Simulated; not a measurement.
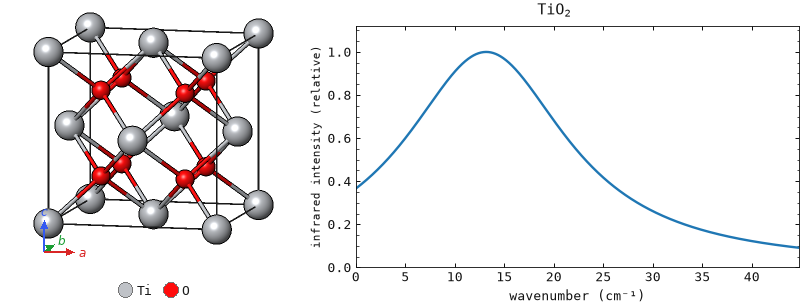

The picture above shows the infrared spectrum of the zone-centre phonons for TiO₂, space group Fm-3m (No. 225) (cell built by us, not taken from a database). Lines are broadened by Lorentzians of 20 cm⁻¹ full width; the spectrum is scaled to its strongest line. These are zero-field (TO) frequencies; inactive modes don't show. The conventional cell is drawn beside the plot.

The given structure:
```
CELL_PARAMETERS angstrom
0.00000 2.38867 2.38867
2.38867 0.00000 2.38867
2.38867 2.38867 0.00000
ATOMIC_POSITIONS crystal
Ti 0.00000 0.00000 0.00000
O 0.25000 0.25000 0.25000
O 0.75000 0.75000 0.75000
```

Computed with an electronic-structure code: perturbation theory at the zone centre of a relaxed insulator, optical modes (intensities summed over a level), dielectric tensors and Born charges, a negative frequency is imaginary, spin-unpolarised plane waves. Level: PBEsol.

- periodic directions: 3
- potentials: PAW
- wave cutoff: 420 eV
- k mesh: 8×8×8

> Which are the strongest infrared lines?

The strongest infrared line is at 13.2 cm⁻¹, the only infrared-active level.

Run time: the PBEsol phonon run behind this took 25 s on 2 threads of Arm Neoverse V1. Command: `dft run input.yaml --threads 2 --pin off --max-ram 2211MiB --backend cpu --events-out ev --progress --plain --runs-dir out`. The host was shared, so the time is rough. The program was a development build.
